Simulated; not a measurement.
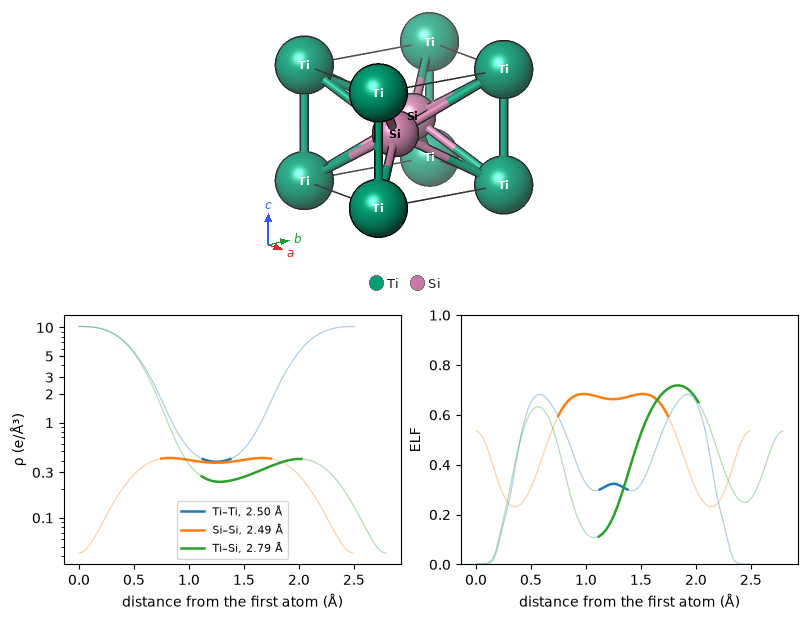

*TiSi2. Valence charge density (pseudo) and ELF along straight lines between neighbouring atoms. Thin, pale parts lie inside the atomic spheres. The structure is drawn too.*

Space group P6/mmm; built by placing these elements on a known structure type; computed without spin polarisation.

Level of theory: DFT, PAW plane waves, LDA.

The density is the valence pseudo-density of a PAW calculation; it isn't the true density close to the nuclei.

Question: Compare the contacts.

Answer: Ti–Ti (2.50 Å): the density is about 0.39 e/Å³ at the midpoint; the ELF is about 0.30 at the midpoint.
Si–Si (2.49 Å): ρ is about 0.38 e/Å³ halfway; the ELF peaks at about 0.70 between the atoms.
Ti–Si (2.79 Å): ρ is about 0.25 e/Å³ halfway; the ELF peaks at about 0.70 in the valence shell of Si, 0.9 Å from its nucleus, and is about 0.40 at the midpoint.

Time and hardware: the run behind this (3 atoms in its input) took 48 s of wall time on 2 threads of Arm Neoverse N1. The host was shared, so the time is rough. The program was a development build.
